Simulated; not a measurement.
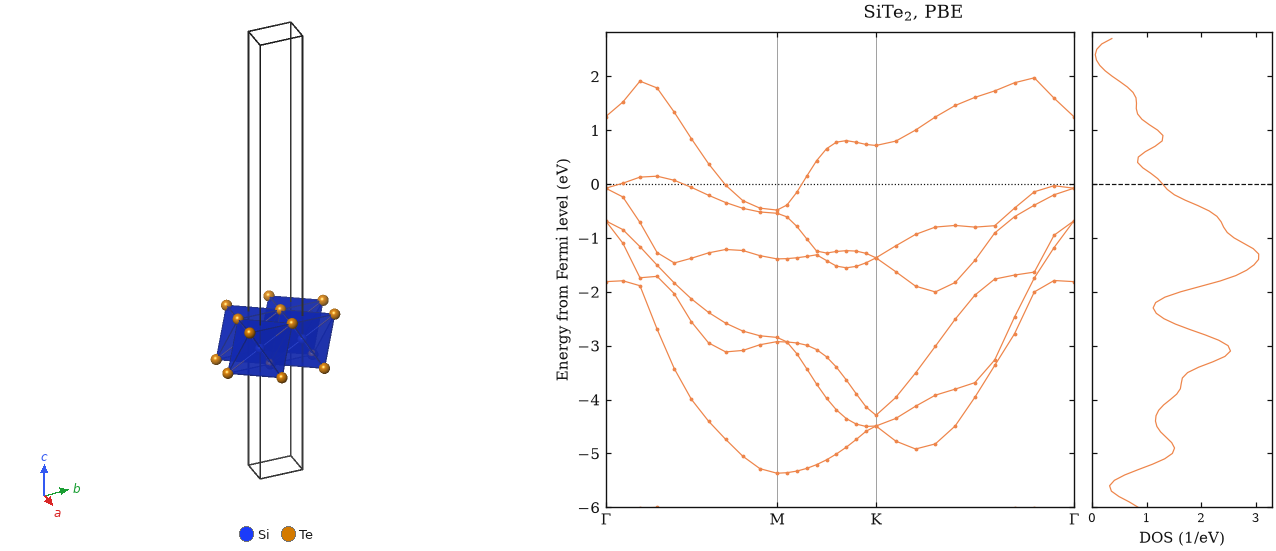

Write a caption that states what the plot shows.

Band structure and density of states of a single 1T layer of SiTe2, 3 atoms in the cell, relaxed with r2SCAN, beside the structure. Computed with an electronic-structure code: PBE, built-in PAW set, no spin polarisation, no spin-orbit coupling, 12×12×1 k mesh, 420 eV cutoff, Fermi-Dirac smearing of 0.02 eV. Energies are counted from the Fermi level. The DOS curve is built from the levels of the k mesh with Gaussians 0.55 eV wide, which also blur the band edges; ripples of that width can come from the mesh.

A metal: bands cross the Fermi level along this path. At K the nearest levels lie 1.37 eV below and 0.71 eV above the Fermi level. The density of states at the Fermi level is about 1.3 per eV and cell (mean within 0.25 eV), or 0.43 per atom.

Spin-orbit coupling is left out, which matters for Te. A semilocal functional can make such a compound a metal by letting its bands overlap. The sheet was built from a prototype and needn't be a known or stable phase. Bands are joined in order of energy, so crossings between the computed points show as kinks or gaps.

The PBE band structure behind this (3 atoms in its input) needed 6.1 s of wall time on 2 threads of AMD EPYC 7R13 (Zen 3), with a peak memory of 0.81 GiB. Launch command: `dft run input.yaml --threads 2 --pin off --max-ram 20275MiB --backend cpu --events-out ev --progress --plain --runs-dir out`. The host was shared, so the time is rough. The program was a development build.
